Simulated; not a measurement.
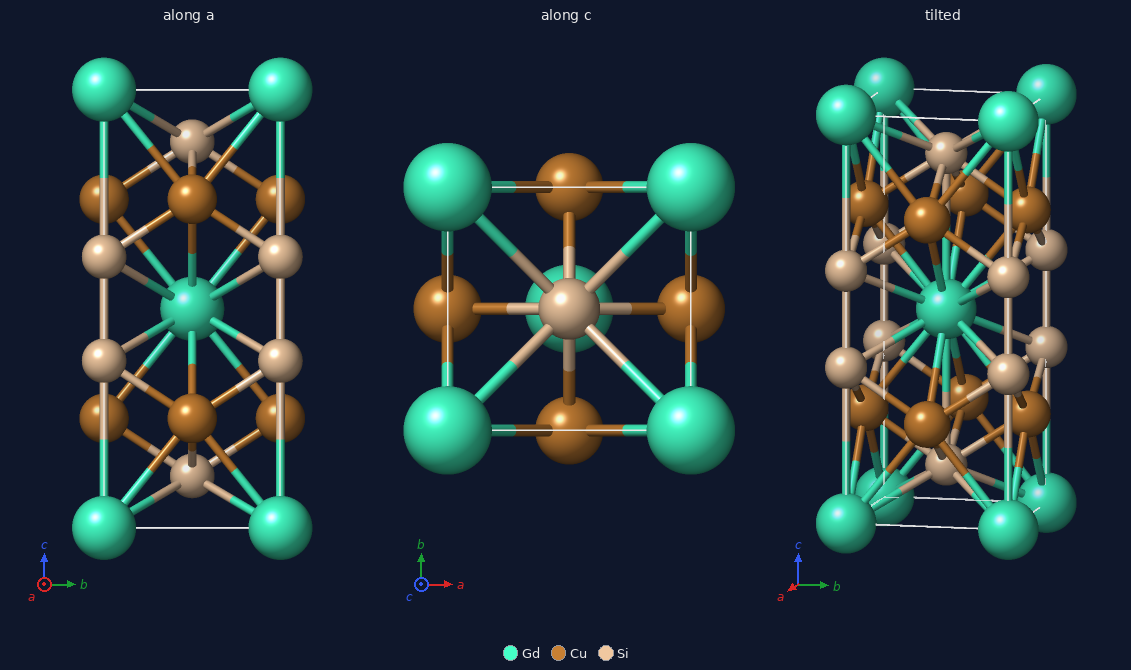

We look at a ball-and-stick model of the crystal along the a axis, along the c axis and slightly off an axis. Atoms at the boundary of the conventional unit cell (the box) are drawn once for each face, edge or corner they touch.

Unit-cell dimensions: a = 4.012 Å, b = 4.012 Å, c = 9.971 Å, α = 90.00°, β = 90.00°, γ = 90.00°.

Bonds shown: Cu–Gd up to 3.53 Å, Cu–Si up to 3.02 Å, Gd–Si up to 3.87 Å, Si–Si up to 2.58 Å (cut-off distances).

Q: Count the atoms and give the formula.

A: GdCu$_{2}$Si$_{2}$. The cell holds 2 Gd, 4 Cu, 4 Si, counting shared atoms by their share.

Q: What lattice type does the structure have?

A: Body-centred tetragonal.

Q: Space group?

A: I4/mmm (No. 139), with Gd on 2a, Cu on 4d and Si on 4e.

Q: Structure type?

A: ThCr₂Si₂ type.

Q: What are the neighbours of Gd?

A: Each Gd has ten Si and eight Cu (about 3.1 to 3.8 Å to Si, 3.2 Å to Cu). Not all metal-metal contacts are counted.

The model was built from a structure type known for this compound. Earlier steps of the study may have refined or changed the cell and positions. The program was used for an electronic-structure calculation on it.

Cost: a run of the PBE single point behind this (10 atoms in its input) took 4.6 min of wall time on 4 threads of AMD EPYC (Zen 3), with a peak memory of 2.4 GiB. The command was `dft run input.yaml --threads 4 --pin off --max-ram 8192MiB --backend cpu --events-out ev --progress --plain --runs-dir out`. The host was shared, so the time is rough. The program was a development build.
